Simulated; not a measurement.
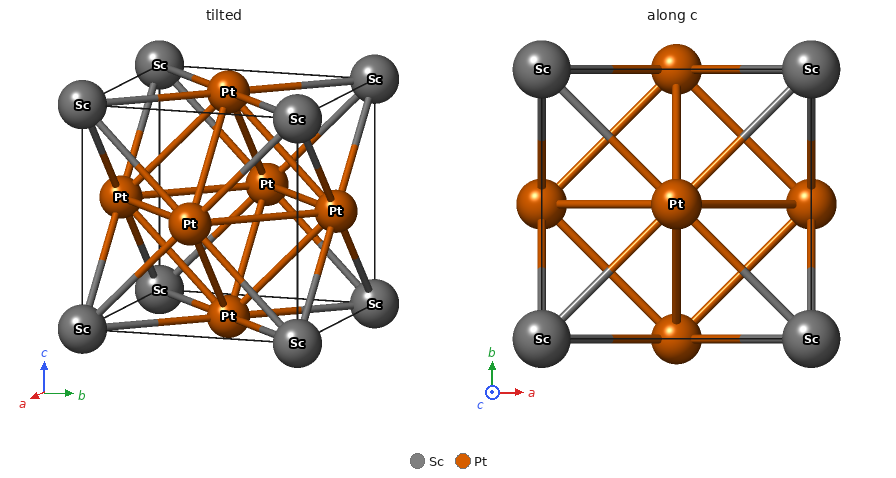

The image is a ball-and-stick drawing of a crystal, viewed slightly off an axis and along the c axis. The wireframe shows the conventional unit cell.

ScPt3, Cu₃Au (L1₂) type, space group Pm-3m (No. 221), a = 4.006 Å, b = 4.006 Å, c = 4.006 Å, α = 90.00°, β = 90.00°, γ = 90.00°. The initial geometry was a structure type known for this compound. Earlier steps of the study may have refined or changed the cell and positions. The program was used for an electronic-structure calculation on it.

This one geometry was computed with an electronic-structure code (DFT, plane waves, PAW) at five levels of theory: PBEsol, LDA, r2SCAN, PBE and PBE with spin-orbit coupling.

> Which level gives the highest pressure at this volume, and what does that say about its equilibrium volume?

Highest: PBE (0.0 GPa), which points to the largest equilibrium volume. Lowest, with the smallest volume: LDA (-13.2 GPa). Levels within 0.5 GPa of each other can't be told apart.

> How does the band gap change with the level of theory?

All levels give a metal.

> Collect the results in a table.

| level | cutoff (eV) | k-mesh of the run's cell | gap (eV) | pressure (GPa) |
| --- | --- | --- | --- | --- |
| PBEsol | 420 | 8×8×8 | metal | -8.4 |
| LDA | 420 | 8×8×8 | metal | -13.2 |
| r2SCAN | 500 | 8×8×8 | metal | -4.2 |
| PBE | 420 | 8×8×8 | metal | 0.0 |
| PBE with spin-orbit coupling | 420 | 8×8×8 | metal | -0.6 |

Gaps are taken on the k-mesh or band path of each run.

Wall-clock times with 4 atoms in the input: LDA single point, 3 s; PBEsol single point, 3 s; r2SCAN single point, 7.2 s; PBE single point, 22 s; PBE single point with spin-orbit coupling, 30 s. They ran on 2 threads of Arm Neoverse V1. Launch command: `dft run input.yaml --threads 2 --pin off --max-ram 2662MiB --backend cpu --events-out ev --progress --plain --runs-dir out`. Each time covers all that its run computed. The hosts were shared, and the program was a development build.
